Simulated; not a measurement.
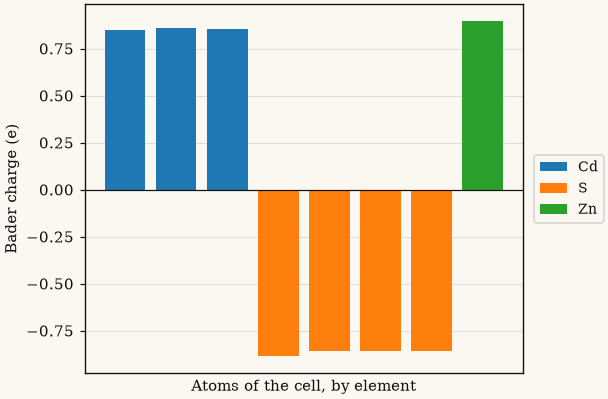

Bader charges of the atoms (positive: electrons lost).

System: ZnCd₃S₄, space group P3m1 (No. 156), 8 atoms in the cell.

```yaml
crystal:
  lattice:
    - [4.09874, 0.00000, 0.00000]
    - [-2.04937, 3.54961, 0.00000]
    - [0.00000, 0.00000, 13.48905]
  atoms:
    - { symbol: Zn, position: [0.33333, 0.66667, 0.25009] }
    - { symbol: Cd, position: [0.00000, 0.00000, 0.00949] }
    - { symbol: Cd, position: [0.00000, 0.00000, 0.49267] }
    - { symbol: Cd, position: [0.66667, 0.33333, 0.75106] }
    - { symbol: S, position: [0.00000, 0.00000, 0.19959] }
    - { symbol: S, position: [0.00000, 0.00000, 0.68204] }
    - { symbol: S, position: [0.33333, 0.66667, 0.42461] }
    - { symbol: S, position: [0.66667, 0.33333, 0.94046] }
```

DFT PBE, scalar-relativistic, plane waves, PAW, no spin polarisation, 12×12×2 k mesh, 420 eV cutoff, Gaussian smearing of 0.02 eV.

Which way does charge flow, and how much?

The Bader charges are Zn +0.90 e, Cd +0.85 e and S −0.86 e. Summed over the cell, Cd gives up most (2.6 e) and S takes most (3.5 e).

The structure is an invented one, so it need not be a known or stable phase.

A run of the PBE single point behind this (8 atoms in its input) took 87 s (wall time) on 4 threads of Arm Neoverse V2, with a peak memory of 1.3 GiB. Command: `dft run input.yaml --threads 4 --pin off --max-ram 8192MiB --backend cpu --events-out ev --progress --plain --runs-dir out`. The host was shared with other jobs. The program was a development build.
